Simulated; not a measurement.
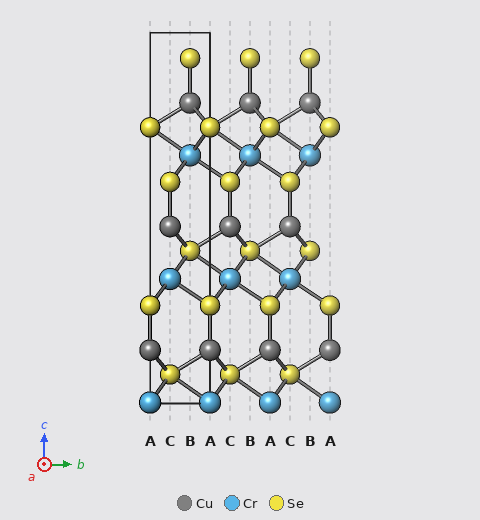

The picture looks along a close-packed row of the hexagonal mesh; c points upwards. The dashed lines mark the three columns A (0, 0), B (1/3, 2/3) and C (2/3, 1/3). The sequence starts with the first layer at or above the cell's origin.

The compound is CrCuSe₂, taken as the geometry relaxed with the program, DFT, PAW plane waves, r2scan, spin-orbit; the starting structure was generated, so it need not be a known form of this composition.

Question: List the layers of one repeat.

Answer: Cr(A) – Se(C) – Cu(A) – Se(A) – Cr(C) – Se(B) – Cu(C) – Se(C) – Cr(B) – Se(A) – Cu(B) – Se(B) (twelve layers in 19.11 Å).

Question: How are the Se layers alone stacked?

Answer: Se layers alone: CABCAB, the cubic close-packed type.

Question: Which positions between or in the Se layers do the other atoms fill?

Answer: Cu: three tetrahedral sites; Cr: three octahedral sites in each hexagonal cell.

Heights of the layers:

```json
{"layer": "1", "atoms (column)": "Cr(A)", "height (Å)": "0.05", "to next (Å)": "1.45"}
{"layer": "2", "atoms (column)": "Se(C)", "height (Å)": "1.50", "to next (Å)": "1.26"}
{"layer": "3", "atoms (column)": "Cu(A)", "height (Å)": "2.75", "to next (Å)": "2.30"}
{"layer": "4", "atoms (column)": "Se(A)", "height (Å)": "5.05", "to next (Å)": "1.37"}
{"layer": "5", "atoms (column)": "Cr(C)", "height (Å)": "6.42", "to next (Å)": "1.45"}
{"layer": "6", "atoms (column)": "Se(B)", "height (Å)": "7.87", "to next (Å)": "1.26"}
{"layer": "7", "atoms (column)": "Cu(C)", "height (Å)": "9.12", "to next (Å)": "2.30"}
{"layer": "8", "atoms (column)": "Se(C)", "height (Å)": "11.42", "to next (Å)": "1.37"}
{"layer": "9", "atoms (column)": "Cr(B)", "height (Å)": "12.79", "to next (Å)": "1.45"}
{"layer": "10", "atoms (column)": "Se(A)", "height (Å)": "14.24", "to next (Å)": "1.26"}
{"layer": "11", "atoms (column)": "Cu(B)", "height (Å)": "15.49", "to next (Å)": "2.30"}
{"layer": "12", "atoms (column)": "Se(B)", "height (Å)": "17.79", "to next (Å)": "1.37"}
```

The run behind this (4 atoms in its input) took 10 min of wall time on 2 threads (processor not recorded). The command was `dft run input.yaml --threads 2 --pin off --max-ram 2560MiB --backend cpu --events-out ev --progress --plain --runs-dir out`. The program was a development build.
